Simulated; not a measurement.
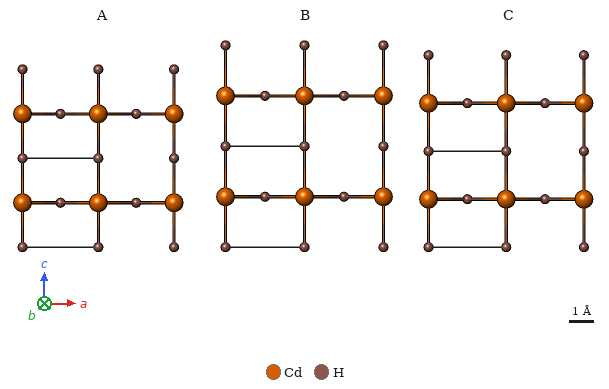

3 geometries from one relaxation of crystalline CdH$_{2}$ (a generated structure, set up in P4/mmm) (coarse preliminary run), in shuffled order. A ball-and-stick model of the cell of the calculation, repeated 2 × 1 × 2 with one cell outlined, seen along the b axis.

Level of theory: DFT PBE, scalar-relativistic, plane waves, PAW. Set-up: plane-wave cutoff 420 eV; k-point mesh 6 × 6 × 4; occupations gaussian; smearing width 0.1 eV; no spin polarisation; cell and atoms relaxed; force threshold 0.04 eV/Å; at most 70 steps.

Q: Put them in the order of the run, from the start to the converged end.

A: B, C, A. They are steps 0, 1, 5, at +0.340 eV per cell of the calculation, +0.134 eV per cell of the calculation relative to the last. No atom moves by more than 0.005 Å relative to the cell. Cell: a = b 3.296 → 3.163 Å (−4.0 %), c 4.213 → 3.712 Å (−11.9 %). Volume −18.8 %. Among the contacts that change: Cd–H 2.106 → 1.856 Å, Cd–H 2.330 → 2.237 Å. The space group stays P4/mmm (No. 123). The energy falls by 0.340 eV per cell of the calculation in 4 accepted moves (5 points after the start). All forces vanish by symmetry, so only the cell relaxes. The pressure goes from −7.55 to −0.08 GPa. The SCF was repeated once at an unchanged geometry on a basis and grid sized afresh for the cell, which shifted the energy by 4.3 meV per cell of the calculation at most.

Limits of the set-up: the k-point mesh may be coarse for a cell with partly filled bands.

The PBE cell relaxation behind this (3 atoms in its input) needed 6.3 s of wall time on one thread of Arm Neoverse V2, with a peak memory of 0.29 GiB. Launch command: `dft run input.yaml --threads 1 --pin off --max-ram 2048MiB --backend cpu --events-out ev --progress --plain --runs-dir out`. The host was shared, and the program was a development build.
